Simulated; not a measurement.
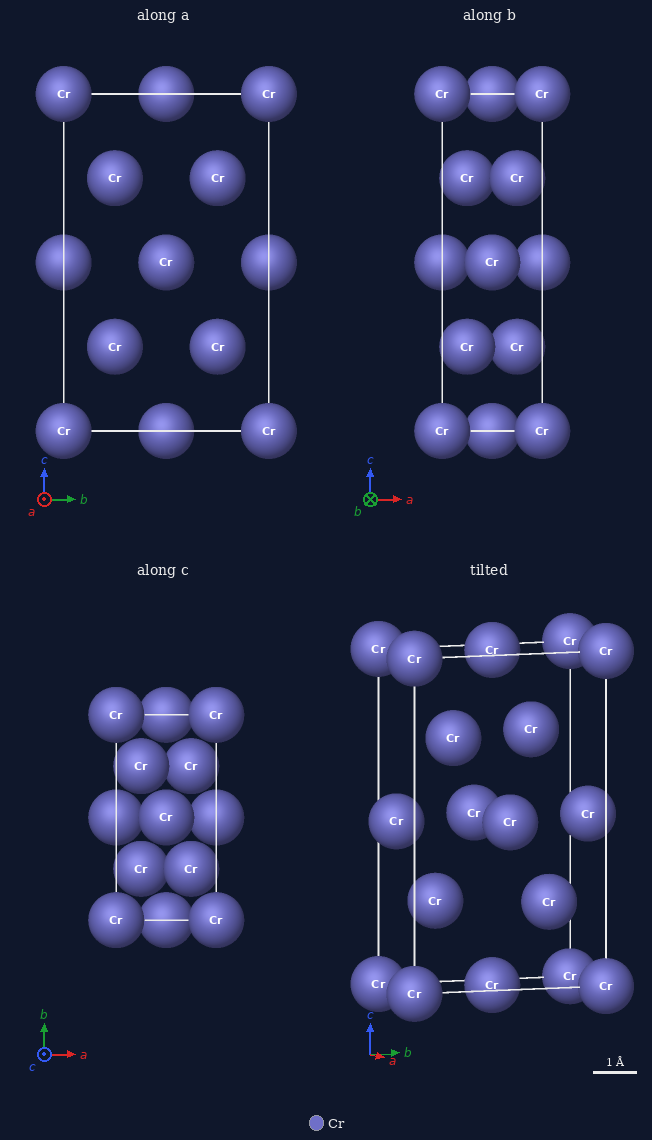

Spheres-only representation of a periodic structure, projected along the a axis, along the b axis, along the c axis and slightly off an axis. One conventional unit cell is framed, with atoms on its boundary repeated.

Lattice parameters: a = 2.327 Å, b = 4.777 Å, c = 7.840 Å, α = 90.00°, β = 90.00°, γ = 90.00°. Put a along x and b in the xy plane.

> Put the structure into a POSCAR file.

```
Cr
1.0
     2.327    0.000    0.000
     0.000    4.777    0.000
     0.000    0.000    7.840
Cr
8
Direct
  0.2500 0.2500 0.2500
  0.5000 0.0000 0.5000
  0.2500 0.7500 0.7500
  0.5000 0.5000 0.0000
  0.7500 0.2500 0.7500
  0.0000 0.0000 0.0000
  0.7500 0.7500 0.2500
  0.0000 0.5000 0.5000
```

Origin of the cell: a structure type filled with this element by a generator (whether the element takes this form wasn't checked). Earlier steps of the study may have refined or changed the cell and positions. A calculation with the program used it as input.

At this level of theory the cell isn't at rest (compressed, at 12 GPa), so its distances can differ from those at equilibrium, the more so the softer the solid.

Timing: the PBEsol equation of state behind this (2 atoms in its input) took 70 s of wall time on 2 threads of Arm Neoverse V2. The host was shared with other jobs. The program was a development build.
